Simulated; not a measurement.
**Na₃BiO₃: geometry relaxation (part 3 of 3)**

Na₃BiO₃ (P1, 7 atoms in the cell); DFT, PBEsol, plane waves, PAW, no spin polarisation; cutoff 420 eV, 6×6×4 k-mesh, Fermi–Dirac smearing of 0.05 eV. The structure was built on a prototype by a generator; it need not be a known phase.

Geometry of the input (Å; fractional positions):
```
6.5423  -1.5896  -1.1641
6.5674  1.7084  -1.1920
-2.2748  -0.0630  5.4262
Na 0.1835  0.2068  0.8715
Na 0.6513  0.7292  0.3264
Na 0.4431  0.4437  0.1065
Bi 0.4383  0.4886  0.6049
O  0.5904  0.6221  0.5917
O  0.8096  0.8669  0.2814
O  0.0444  0.0304  0.9347
```

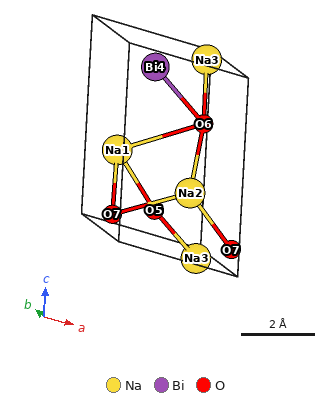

Fig. 1: The geometry at step 14 of the log (ball-and-stick view of the reduced cell, seen slightly off an axis; atoms are numbered from 1 in the order of the input).

Trajectory as extended XYZ, continued:
```
7
Lattice="6.5611 -1.7128 -1.2305 6.5403 1.6334 -1.2348 -2.3212 0.0067 5.4101" Properties=species:S:1:pos:R:3:forces:R:3 step=5 energy=-18353.44295 pressure_GPa=0.40
Na    0.5787    0.1641    4.3411   -0.0608   0.0325  -0.0420
Na    8.1382    0.1008   -0.0782    0.1684   0.0413   0.0234
Na    5.6786   -0.4436   -0.4427   -0.0679  -0.2611   0.0446
Bi    4.4929    0.2107    2.1631   -0.0153   0.1872   0.2342
O     6.4726    0.0969    1.6285    0.0722   0.0893  -0.0387
O    10.5242   -0.0377   -0.6808   -0.0676   0.0230  -0.0744
O    -1.6189    0.0538    5.1063   -0.0288  -0.1123  -0.1470
7
Lattice="6.6308 -1.7679 -1.2689 6.5922 1.6192 -1.2759 -2.3781 0.0141 5.3924" Properties=species:S:1:pos:R:3:forces:R:3 step=6 energy=-18353.50111 pressure_GPa=0.56
Na    0.5503    0.2233    4.3192   -0.0771   0.0035  -0.0884
Na    8.1616    0.0755   -0.1440    0.2863   0.0621   0.0427
Na    5.7541   -0.6677   -0.4659   -0.1272  -0.3062   0.0929
Bi    4.5165    0.2479    2.1008   -0.0601   0.1291   0.4263
O     6.4908    0.1073    1.5591    0.1636   0.1116  -0.0997
O    10.6085   -0.0999   -0.7495   -0.1835   0.1341  -0.1231
O    -1.6308    0.0640    5.0915   -0.0018  -0.1344  -0.2506
7
Lattice="6.6855 -1.7987 -1.2916 6.6460 1.6530 -1.3061 -2.4220 0.0014 5.3738" Properties=species:S:1:pos:R:3:forces:R:3 step=7 energy=-18353.60666 pressure_GPa=-0.08
Na    0.5240    0.2738    4.2734   -0.0423  -0.0181  -0.0514
Na    8.2221    0.0963   -0.1814    0.2474   0.0782  -0.0283
Na    5.8139   -0.8803   -0.4599   -0.0926  -0.2937   0.2356
Bi    4.5436    0.3027    2.0692   -0.0868   0.1461   0.2575
O     6.5181    0.1587    1.5033    0.1128   0.0725  -0.2411
O    10.6524   -0.0859   -0.7951   -0.1693   0.0604   0.0527
O    -1.6314    0.0548    5.0583    0.0310  -0.0454  -0.2249
7
Lattice="6.7049 -1.8079 -1.3003 6.6721 1.6948 -1.3216 -2.4449 -0.0154 5.3462" Properties=species:S:1:pos:R:3:forces:R:3 step=8 energy=-18353.72247 pressure_GPa=-0.23
Na    0.5116    0.3113    4.2205   -0.0143  -0.0256  -0.0423
Na    8.2668    0.1413   -0.2189    0.1426   0.0567  -0.0608
Na    5.8410   -1.0751   -0.4116    0.0581  -0.2351   0.3070
Bi    4.5460    0.3654    2.0491   -0.0567   0.0462   0.1521
O     6.5229    0.2216    1.4455    0.0061   0.0418  -0.3264
O    10.6405   -0.0475   -0.8097   -0.1874   0.0300   0.0975
O    -1.6213    0.0533    5.0101    0.0516   0.0860  -0.1269
7
Lattice="6.6759 -1.7747 -1.2843 6.6648 1.7506 -1.3076 -2.4320 -0.0345 5.3154" Properties=species:S:1:pos:R:3:forces:R:3 step=9 energy=-18353.85039 pressure_GPa=-0.14
Na    0.5204    0.3249    4.1526    0.0709  -0.0056   0.0188
Na    8.2976    0.2294   -0.2430   -0.0585   0.0330  -0.0507
Na    5.8517   -1.1988   -0.2732    0.1919  -0.2551   0.2003
Bi    4.5179    0.4159    2.0675   -0.0276   0.0444  -0.0318
O     6.4956    0.3052    1.3957   -0.1330   0.0326  -0.2692
O    10.5540    0.0385   -0.7752   -0.0848  -0.0213   0.1108
O    -1.5982    0.0781    4.9444    0.0410   0.1720   0.0219
7
Lattice="6.6815 -1.7633 -1.2909 6.6794 1.7749 -1.3136 -2.4457 -0.0403 5.2880" Properties=species:S:1:pos:R:3:forces:R:3 step=10 energy=-18353.93552 pressure_GPa=0.16
Na    0.5313    0.3420    4.1081    0.0525   0.0014   0.0351
Na    8.3144    0.2842   -0.2887   -0.1365  -0.0322  -0.0148
Na    5.8981   -1.3625   -0.1911    0.1759  -0.0661   0.1252
Bi    4.5004    0.4683    2.0571    0.0345  -0.1538  -0.0134
O     6.4700    0.3626    1.3196   -0.1490  -0.0443  -0.1730
O    10.5251    0.0761   -0.7756    0.0312   0.1168  -0.0654
O    -1.5843    0.1198    4.8966   -0.0086   0.1783   0.1064
7
Lattice="6.7480 -1.7336 -1.3616 6.7415 1.7108 -1.3679 -2.5263 -0.0081 5.2525" Properties=species:S:1:pos:R:3:forces:R:3 step=11 energy=-18353.94521 pressure_GPa=1.28
Na    0.5095    0.2976    4.1083    0.0118  -0.0003   0.0250
Na    8.3474    0.2853   -0.3586    0.0416   0.0000  -0.0360
Na    6.0047   -1.4287   -0.2487   -0.1230  -0.0082  -0.0063
Bi    4.5083    0.2970    1.9535   -0.3501   0.0026   0.0692
O     6.4593    0.2943    1.2028    0.1326  -0.0138  -0.0795
O    10.6192    0.2576   -0.8748    0.0267   0.0034  -0.3680
O    -1.6724    0.2835    4.8036    0.2603   0.0162   0.3956
7
Lattice="6.7729 -1.7713 -1.3364 6.7676 1.7676 -1.3582 -2.5180 -0.0362 5.2669" Properties=species:S:1:pos:R:3:forces:R:3 step=12 energy=-18353.91350 pressure_GPa=-1.93 accepted=F
Na    0.5160    0.3370    4.0999   -0.0161  -0.0373   0.0813
Na    8.3827    0.3004   -0.3386    0.0323  -0.0506  -0.1073
Na    6.0281   -1.5432   -0.1981   -0.0632   0.3138  -0.0609
Bi    4.5278    0.3735    1.9805    0.1925   0.1766  -0.0798
O     6.4904    0.3335    1.2195   -0.1655  -0.2172   0.0533
O    10.6454    0.2213   -0.8856    0.2348  -0.1116   0.3186
O    -1.6160    0.2328    4.8749   -0.2149  -0.0737  -0.2053
7
Lattice="6.7312 -1.7214 -1.3361 6.7357 1.7518 -1.3536 -2.5050 -0.0347 5.2579" Properties=species:S:1:pos:R:3:forces:R:3 step=13 energy=-18353.96665 pressure_GPa=0.44
Na    0.5245    0.2892    4.1134    0.0061  -0.0007   0.0031
Na    8.3439    0.3056   -0.3539   -0.0012  -0.0062  -0.0057
Na    5.9857   -1.4133   -0.2149   -0.0363  -0.0035  -0.0027
Bi    4.5014    0.3682    1.9800   -0.1152   0.0216   0.0477
O     6.4535    0.3198    1.2214    0.0494  -0.0060  -0.0062
O    10.6125    0.2586   -0.8436   -0.0199  -0.0073  -0.1959
O    -1.6389    0.2369    4.8329    0.1171   0.0021   0.1597
7
Lattice="6.7253 -1.7054 -1.3165 6.7413 1.7935 -1.3496 -2.4933 -0.0688 5.2682" Properties=species:S:1:pos:R:3:forces:R:3 step=14 energy=-18353.97389 pressure_GPa=0.02
Na    0.5365    0.2724    4.1237    0.0093  -0.0018   0.0016
Na    8.3407    0.3191   -0.3521    0.0207   0.0007   0.0125
Na    5.9805   -1.3918   -0.1831   -0.0070  -0.0023  -0.0016
Bi    4.5104    0.4550    2.0000   -0.0377   0.0088  -0.0486
O     6.4617    0.3477    1.2404    0.0140   0.0135   0.0059
O    10.6125    0.2473   -0.8472   -0.0123  -0.0125   0.0137
O    -1.6159    0.1806    4.8674    0.0130  -0.0064   0.0162
7
Lattice="6.7153 -1.6979 -1.3062 6.7357 1.8062 -1.3423 -2.4840 -0.0770 5.2641" Properties=species:S:1:pos:R:3:forces:R:3 step=15 energy=-18353.97392 pressure_GPa=0.02
Na    0.5459    0.2638    4.1225   -0.0179   0.0049  -0.0012
Na    8.3335    0.3296   -0.3355   -0.0102  -0.0015  -0.0187
Na    5.9703   -1.3819   -0.1750    0.0149  -0.0023  -0.0053
Bi    4.5071    0.4712    2.0002    0.0331   0.0012   0.0708
O     6.4612    0.3601    1.2444   -0.0135   0.0000   0.0030
O    10.5971    0.2551   -0.8323    0.0066   0.0105  -0.0254
O    -1.6050    0.1687    4.8670   -0.0131  -0.0128  -0.0231
7
Lattice="6.7192 -1.7020 -1.3070 6.7376 1.8032 -1.3440 -2.4855 -0.0771 5.2667" Properties=species:S:1:pos:R:3:forces:R:3 step=16 energy=-18353.97394 pressure_GPa=0.01
Na    0.5422    0.2689    4.1218   -0.0006  -0.0002   0.0017
Na    8.3381    0.3245   -0.3421   -0.0014  -0.0006  -0.0021
Na    5.9761   -1.3872   -0.1727   -0.0012  -0.0007  -0.0004
Bi    4.5089    0.4681    2.0041   -0.0003   0.0006  -0.0001
O     6.4620    0.3565    1.2472    0.0024   0.0000   0.0001
O    10.6036    0.2455   -0.8345    0.0012  -0.0001   0.0015
O    -1.6076    0.1666    4.8690    0.0000   0.0012  -0.0009
7
Lattice="6.7192 -1.7020 -1.3070 6.7376 1.8032 -1.3440 -2.4855 -0.0771 5.2667" Properties=species:S:1:pos:R:3:forces:R:3 step=17 energy=-18354.00072 pressure_GPa=0.34
Na    0.5422    0.2689    4.1218   -0.0002  -0.0003   0.0017
Na    8.3381    0.3245   -0.3421   -0.0016  -0.0006  -0.0020
Na    5.9761   -1.3872   -0.1727   -0.0012  -0.0006  -0.0005
Bi    4.5089    0.4681    2.0041   -0.0017   0.0017   0.0003
O     6.4620    0.3565    1.2472    0.0037  -0.0009  -0.0001
O    10.6036    0.2455   -0.8345    0.0009  -0.0004   0.0008
O    -1.6076    0.1666    4.8690    0.0001   0.0012  -0.0003
7
Lattice="6.7422 -1.7135 -1.3122 6.7598 1.8171 -1.3567 -2.5022 -0.0892 5.2588" Properties=species:S:1:pos:R:3:forces:R:3 step=18 energy=-18354.00175 pressure_GPa=0.11
Na    0.5295    0.2672    4.1068   -0.0035  -0.0004   0.0090
Na    8.3651    0.3231   -0.3531   -0.0006  -0.0002  -0.0146
Na    5.9930   -1.4000   -0.1803    0.0019   0.0053  -0.0025
Bi    4.5243    0.4821    1.9887    0.0021   0.0035  -0.0080
O     6.4760    0.3587    1.2278    0.0018   0.0002   0.0053
O    10.6373    0.2280   -0.8544    0.0049  -0.0011   0.0173
O    -1.6155    0.1495    4.8682   -0.0066  -0.0073  -0.0064
7
Lattice="6.7373 -1.7163 -1.3103 6.7556 1.8250 -1.3573 -2.5000 -0.0942 5.2592" Properties=species:S:1:pos:R:3:forces:R:3 step=19 energy=-18354.00156 pressure_GPa=0.06
Na    0.5291    0.2659    4.1067   -0.0011   0.0011   0.0062
Na    8.3581    0.3251   -0.3554   -0.0004  -0.0004  -0.0120
Na    5.9894   -1.4013   -0.1758    0.0041   0.0032  -0.0036
Bi    4.5219    0.4894    1.9886    0.0031   0.0056  -0.0038
O     6.4736    0.3621    1.2277    0.0011   0.0006   0.0053
O    10.6300    0.2254   -0.8520    0.0030  -0.0029   0.0165
O    -1.6137    0.1419    4.8695   -0.0098  -0.0072  -0.0085
7
Lattice="6.7430 -1.7224 -1.3110 6.7599 1.8285 -1.3617 -2.5033 -0.0995 5.2618" Properties=species:S:1:pos:R:3:forces:R:3 step=20 energy=-18354.00083 pressure_GPa=0.02
Na    0.5253    0.2657    4.1074    0.0009   0.0015  -0.0003
Na    8.3636    0.3218   -0.3642   -0.0003  -0.0002  -0.0010
Na    5.9950   -1.4069   -0.1746    0.0014   0.0006   0.0008
Bi    4.5257    0.4917    1.9864   -0.0066  -0.0024  -0.0021
O     6.4777    0.3613    1.2263    0.0047   0.0011   0.0004
O    10.6381    0.2145   -0.8523    0.0011  -0.0002   0.0000
O    -1.6168    0.1327    4.8729   -0.0012  -0.0004   0.0021
7
Lattice="6.7430 -1.7224 -1.3110 6.7599 1.8285 -1.3617 -2.5033 -0.0995 5.2618" Properties=species:S:1:pos:R:3:forces:R:3 step=21 energy=-18354.00500 pressure_GPa=0.03
Na    0.5253    0.2657    4.1074    0.0009   0.0015  -0.0003
Na    8.3636    0.3218   -0.3642   -0.0003  -0.0002  -0.0009
Na    5.9950   -1.4069   -0.1746    0.0014   0.0007   0.0008
Bi    4.5257    0.4917    1.9864   -0.0067  -0.0020  -0.0021
O     6.4777    0.3613    1.2263    0.0047   0.0008   0.0006
O    10.6381    0.2145   -0.8523    0.0012  -0.0003  -0.0001
O    -1.6168    0.1327    4.8729   -0.0012  -0.0004   0.0021
7
Lattice="6.7422 -1.7297 -1.3076 6.7566 1.8290 -1.3627 -2.5016 -0.1050 5.2611" Properties=species:S:1:pos:R:3:forces:R:3 step=22 energy=-18354.00465 pressure_GPa=0.00
Na    0.5237    0.2672    4.1022    0.0009   0.0015   0.0006
Na    8.3611    0.3180   -0.3654   -0.0004  -0.0006  -0.0004
Na    5.9951   -1.4152   -0.1696   -0.0002  -0.0008   0.0012
Bi    4.5238    0.4875    1.9866    0.0011   0.0052  -0.0023
O     6.4770    0.3577    1.2269   -0.0016  -0.0018   0.0012
O    10.6355    0.1990   -0.8476    0.0011  -0.0005   0.0001
O    -1.6154    0.1252    4.8735   -0.0010  -0.0029  -0.0005
7
Lattice="6.7422 -1.7297 -1.3076 6.7566 1.8290 -1.3627 -2.5016 -0.1050 5.2611" Properties=species:S:1:pos:R:3:forces:R:3 step=23 energy=-18354.00518 pressure_GPa=0.00
Na    0.5237    0.2672    4.1022    0.0009   0.0015   0.0006
Na    8.3611    0.3180   -0.3654   -0.0004  -0.0006  -0.0004
Na    5.9951   -1.4152   -0.1696   -0.0002  -0.0008   0.0012
Bi    4.5238    0.4875    1.9866    0.0011   0.0052  -0.0023
O     6.4770    0.3577    1.2269   -0.0016  -0.0018   0.0012
O    10.6355    0.1990   -0.8476    0.0011  -0.0006   0.0001
O    -1.6154    0.1252    4.8735   -0.0010  -0.0029  -0.0005
```

Results in brief:

| quantity | value |
| --- | --- |
| outcome | converged |
| space group (tolerance 0.01 Å) | P1 (1) |
| electrons treated | 60 |
| free energy | −18354.0052 eV |
| Fermi energy | 6.318 eV |
| gap on the k-point mesh | 1.87 eV |
| pressure | 0.00 GPa |
| final volume | 114.44 Å³ |
| largest force (length of the vector) at the end | 0.006 eV/Å |
| final cell | a = 7.082 Å, b = 7.131 Å, c = 5.827 Å, α = 125.73°, β = 124.82°, γ = 29.00° |
| hardware | 4 threads of Arm Neoverse V1, 24 GiB of memory available, shared host |
| wall time | 3.3 min (CPU time 13 min) |
| peak memory | 0.62 GiB |

Spin–orbit coupling is left out, which matters for Bi.
